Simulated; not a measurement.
Fe (Fd-3m, No. 227): the end point of a relaxation with DFT, PBE, plane waves (420 eV) with PAW, scalar-relativistic; the starting structure was generated, so it need not be a known form of this composition.

```xyz
8
Lattice="4.8756 0.0000 0.0000 0.0000 4.8756 0.0000 0.0000 0.0000 4.8756" Properties=species:S:1:pos:R:3 pbc="T T T"
Fe    3.6567    3.6567    3.6567
Fe    0.0000    2.4378    0.0000
Fe    3.6567    1.2189    1.2189
Fe    0.0000    0.0000    2.4378
Fe    1.2189    3.6567    1.2189
Fe    2.4378    2.4378    2.4378
Fe    1.2189    1.2189    3.6567
Fe    2.4378    0.0000    0.0000
```

**What will a Z-contrast image along [001] show? The image is simulated as a sum over atoms of Z^1.7, blurred by a 1.13 Å probe (no channelling). The probe carries 15 % of its weight in a tail 2.5 times as wide. The display is stretched by a gamma of 0.65; percentages refer to the linear signal. Shot noise and the speckle of an amorphous layer were added.**

The columns repeat on a square net with a repeat of 1.72 Å (plane group p4mm). All columns are alike (Fe). The shortest distance between visible columns is 1.72 Å in projection. Along the beam the structure repeats every 4.88 Å (by the cell; the image doesn't show it).

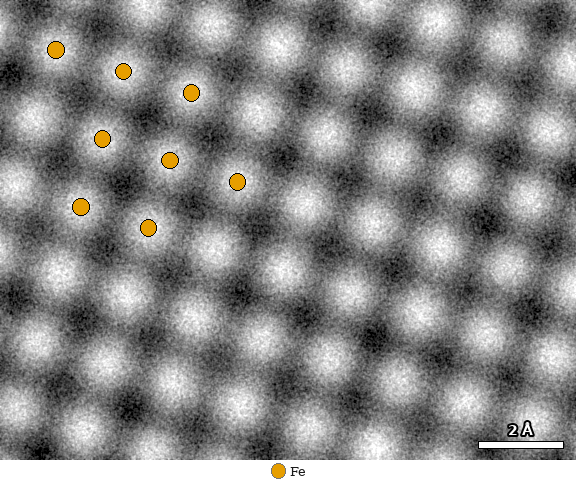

The simulated image, with the columns of the model marked in one corner.

Time and hardware: the PBE relaxation behind this (2 atoms in its input) needed 14 s (wall time) on one thread of Intel Xeon Platinum 8259CL (Skylake/Cascade Lake). Launch command: `dft run input.yaml --threads 1 --pin off --max-ram 3584MiB --backend cpu --events-out ev --progress --plain --runs-dir out`. The host was shared, so the time is rough. The program was a development build.
